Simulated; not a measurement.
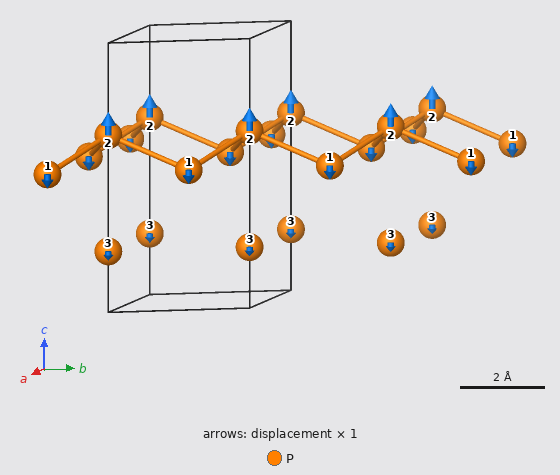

A relaxation of a crystal of P (a generated structure, set up in P3m1) (coarse preliminary run). The starting structure is drawn; blue arrows show the displacements (the part carried along by the change of the cell is left out), at their true length.

Style: ball-and-stick. Shown: the cell of the calculation, repeated 1 × 2 × 1 with one cell outlined, slightly off an axis.

Method: DFT PBE, scalar-relativistic, plane waves, PAW. (plane-wave cutoff 420 eV; k-point mesh 6 × 6 × 4; occupations gaussian; smearing width 0.1 eV; no spin polarisation; cell and atoms relaxed; force threshold 0.04 eV/Å; at most 70 steps)

### Describe the change and its energy.

Over 12 accepted moves (14 points after the start) the energy falls by 663 meV per atom. Largest force component: 3 eV/Å at the start, 0.0067 eV/Å at the end. Pressure: 2.55 GPa at the start and −0.01 GPa at the end. The line search rejected the trial step at point 8 of the run, counted from 0. At 1 point the geometry stayed and the basis and grid were re-selected for the new cell (energy shift of 0.2 meV per atom at most each time). The atom that moves furthest relative to the cell is P2 (0.56 Å along +c). The volume changes by −23.4 %, with a = b 3.460 → 3.382 Å (−2.3 %), c 6.474 → 5.190 Å (−19.8 %). Some distances before and after: P2–P3 3.677 → 2.167 Å, P1–P3 2.848 → 2.469 Å, P1–P2 2.140 → 2.469 Å. New near contacts form: P2–P3 (3.68 → 2.17 Å). Bond angles that change, for instance: P2–P1–P2 107.9° → 86.4°. The space group (tolerance 0.01 Å) goes from P3m1 (No. 156) to P-6m2 (No. 187). The run took 30 s on 1 thread of Arm Neoverse V2, on a shared host, peak memory 0.31 GiB.
